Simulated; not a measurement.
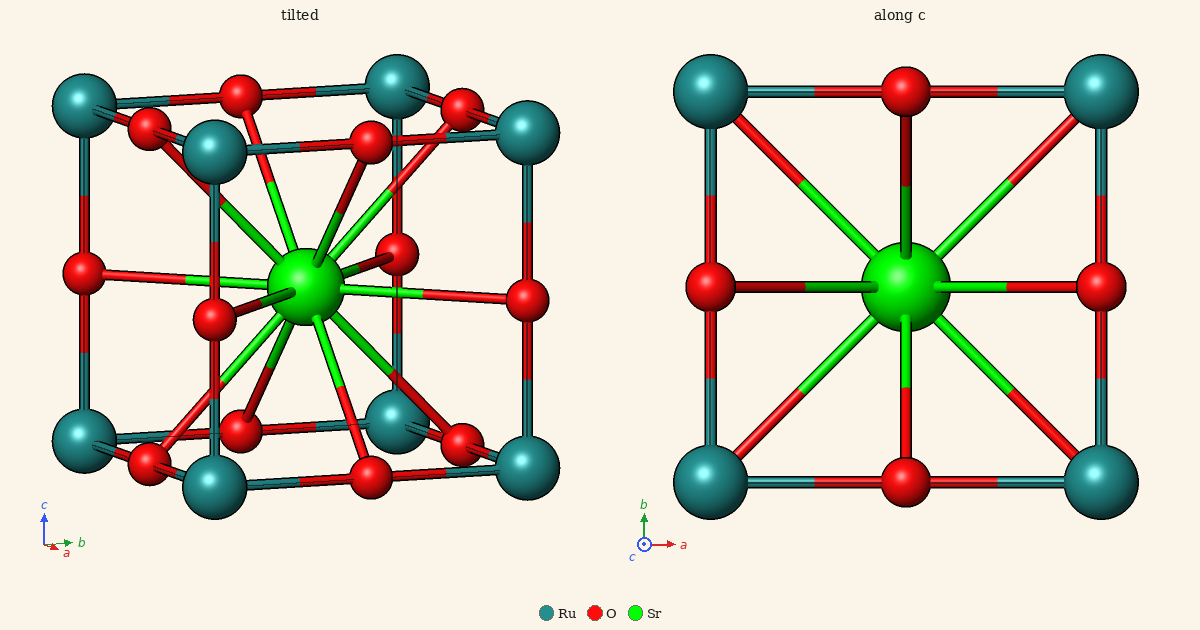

Ball-and-stick representation of a periodic structure, projected slightly off an axis and along the c axis. The conventional unit cell is outlined; an atom on or near a face, edge or corner is repeated at each equivalent position. Cell: a = 4.07 Å, b = 4.07 Å, c = 4.07 Å, α = 90.00°, β = 90.00°, γ = 90.00°.

Note that this is a generated cell, made by putting these elements into a known structure type (the compound may or may not exist in this form), and that it hasn't been relaxed. The program was used for an electronic-structure calculation on it.

Describe the arrangement of the atoms.

The structure is one of SrRuO3. The lattice is primitive cubic and the space group Pm-3m (No. 221). Type of structure: cubic perovskite. One cell contains 1 Sr, 1 Ru, 3 O, 5 atoms in all. Around each Ru lie six O in an octahedral arrangement at about 2.0 Å. O is coordinated by four Sr and two Ru in a distorted octahedral arrangement (about 2.9 Å to Sr, 2.0 Å to Ru). Around each Sr lie twelve O in a cuboctahedral arrangement at about 2.9 Å. The bonds build a three-dimensional framework.

Method: DFT, PAW plane waves, r2SCAN; plane waves up to 500 eV, k-points about 0.33 Å⁻¹ apart, Fermi-Dirac smearing of 0.042 eV, collinear spins.

Which atoms carry magnetic moments in this run, and how do they order?

The state reached is ferromagnetic. Sizes: Ru 1.3 μB; net moment 4.3 μB in the run's cell of 10 atoms.

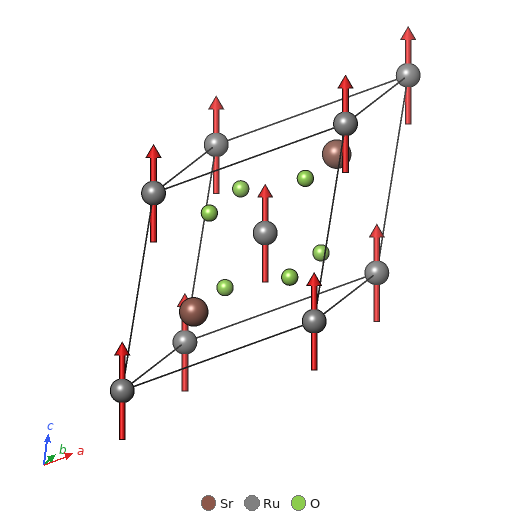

Site moments above 0.25 μB as arrows, small induced ones on non-metal atoms left out (red along the largest or up, blue against, purple across). The run's cell of 10 atoms is drawn, so axes and origin can differ from the first picture.

Classify it as metallic or gapped, with the value.

A metal: bands cross the Fermi level.

Give the Bader charge of each element.

Sr +1.67 e; Ru +1.81 e; O -1.16 e.

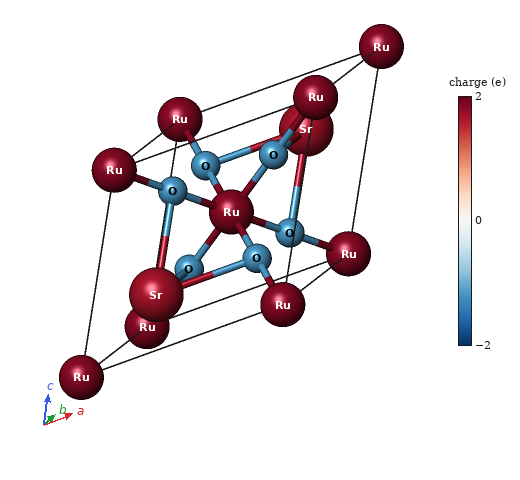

The atoms coloured by those charges. The run's cell of 10 atoms is drawn, so axes and origin can differ from the first picture.

Is this the optimised geometry for these settings?

No. All forces vanish to within 0.01 eV/Å. The pressure is -15.2 GPa, so the cell would contract.

Time and hardware: the run behind this (10 atoms in its input) took 70 s on 2 threads (processor not recorded). The program was a development build.
